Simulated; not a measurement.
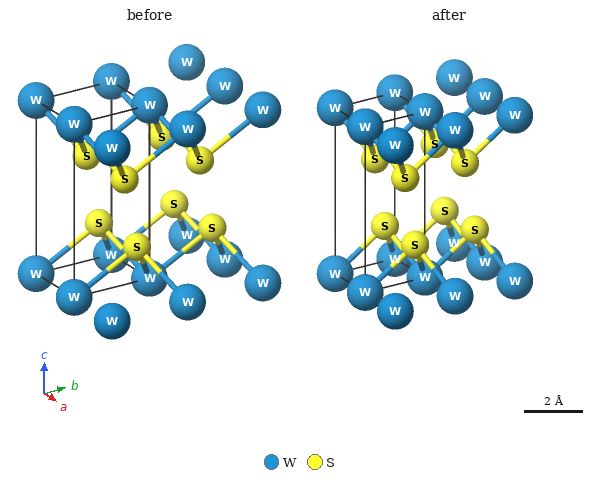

The structure of crystalline WS$_{2}$ (built on the 1T (CdI2) bulk type) before (left) and after (right) a relaxation, at one scale.

A ball-and-stick model of the cell of the calculation, repeated 2 × 2 × 1 with one cell outlined, seen slightly off an axis.

The calculation used an electronic-structure code, DFT, PBE-D3(BJ), plane waves, PAW. (plane-wave cutoff 420 eV; k-point mesh 6 × 6 × 4; occupations fermi dirac; smearing width 0.02 eV; no spin polarisation; cell and atoms relaxed; force threshold 0.005 eV/Å)

Question: Describe what moved and what it gained.

Answer: No atom moves by more than 0.005 Å relative to the cell. The volume changes by −39.9 %, with a = b 4.027 → 3.190 Å (−20.8 %), c 6.190 → 5.928 Å (−4.2 %). Some distances before and after: W–W 4.027 → 3.190 Å, S–W 2.843 → 2.419 Å. Bond angles that change, for instance: W–S–W 90.2° → 82.5°, S–W–S 89.8° → 97.5°, S–W–S 90.2° → 82.5°. The space group stays P-3m1 (No. 164). Over 7 accepted moves (8 points after the start) the energy falls by 1525 meV per atom. Largest force component: 3.1 eV/Å at the start, 0.003 eV/Å at the end. The pressure goes from −25.30 to −0.03 GPa. At 1 point the geometry stayed and the basis and grid were re-selected for the new cell (energy shift of 0.6 meV per atom at most each time).

Time and hardware: the PBE-D3(BJ) relaxation behind this (3 atoms in its input) took 9.2 s of wall time on 2 threads of Arm Neoverse V1, with a peak memory of 0.36 GiB. The command was `dft run input.yaml --threads 2 --pin off --max-ram 2211MiB --backend cpu --events-out ev --progress --plain --runs-dir out`. The host was shared, and the program was a development build.
